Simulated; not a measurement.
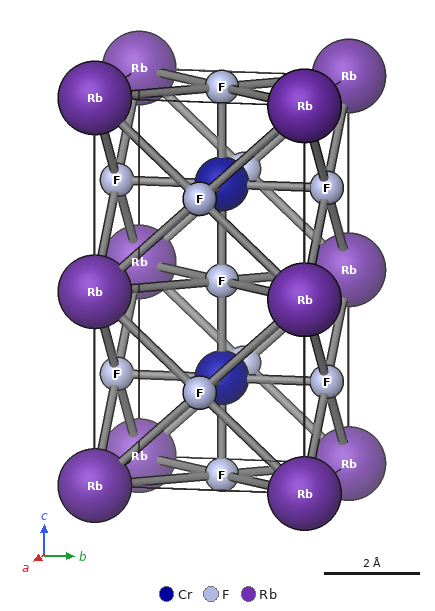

Crystal structure, ball-and-stick style, seen slightly off an axis. The edges of the unit cell are marked. Cell: a = 4.06 Å, b = 4.56 Å, c = 8.30 Å, α = 90.00°, β = 90.00°, γ = 90.00°.

It goes back to a generated cell, made by putting these elements into a known structure type (the compound may or may not exist in this form). Relaxation method: DFT, PAW plane waves, r2SCAN+U.

Q: Describe the arrangement of the atoms.

A: The formula is RbCrF$_{3}$. Strictly the space group is Pmmm (No. 47, within 0.01 Å). It is a distorted form of a primitive cubic structure, space group Pm-3m (No. 221) within 0.60 Å: cubic perovskite. In the cell are 2 Rb, 2 Cr, 6 F, which makes 2 formula units. About every Cr there are six F in a distorted octahedral arrangement at about 2.0 to 2.3 Å. Around each F lie four Rb and two Cr in a distorted octahedral arrangement (about 2.9 to 3.1 Å to Rb, 2.0 to 2.3 Å to Cr). Around each Rb lie twelve F in a distorted cuboctahedral arrangement at about 2.9 to 3.1 Å. The bonds build a three-dimensional framework.

Run with DFT, PAW plane waves, r2SCAN+U and these settings: 500 eV cutoff, k-points on a 6×6×3 grid, Fermi-Dirac smearing of 0.015 eV, U_eff = 4.79 eV on Cr d, collinear spins.

Q: Which atoms carry magnetic moments in this run, and how do they order?

A: The state reached is ferromagnetic. Sizes: Cr 3.2 μB; net moment 8.0 μB in the run's cell of 10 atoms.

Q: What does the calculation say: metal or gapped?

A: A semiconductor at this level, with a gap of 2.44 eV on the k-mesh.

Q: Give the Bader charge of each element.

A: Rb +0.90 e; Cr +1.66 e; F -0.88 to -0.84 e.

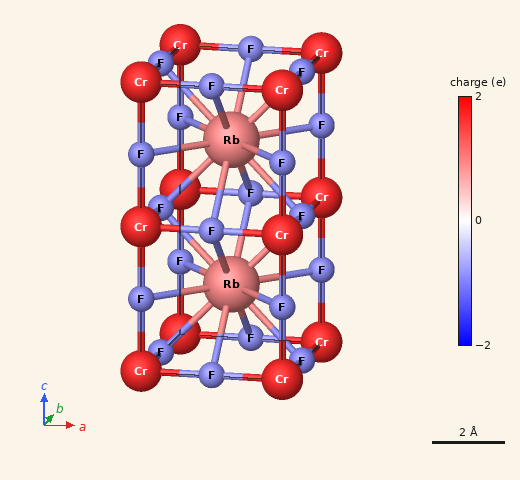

The atoms coloured by those charges. The run's cell of 10 atoms is drawn, so axes and origin can differ from the first picture.

Q: Are forces and stress small enough to call this relaxed?

A: Yes. All forces vanish to within 0.01 eV/Å. The pressure is 0.0 GPa, close to zero.

Timing: the run behind this (10 atoms in its input) took 45 min of wall time on 2 threads of Arm Neoverse V1, with a peak memory of 1.6 GiB. Launch command: `dft run input.yaml --threads 2 --pin off --max-ram 4096MiB --backend cpu --events-out ev --progress --plain --runs-dir out`. The host was shared, so the time is rough. The program was a development build.
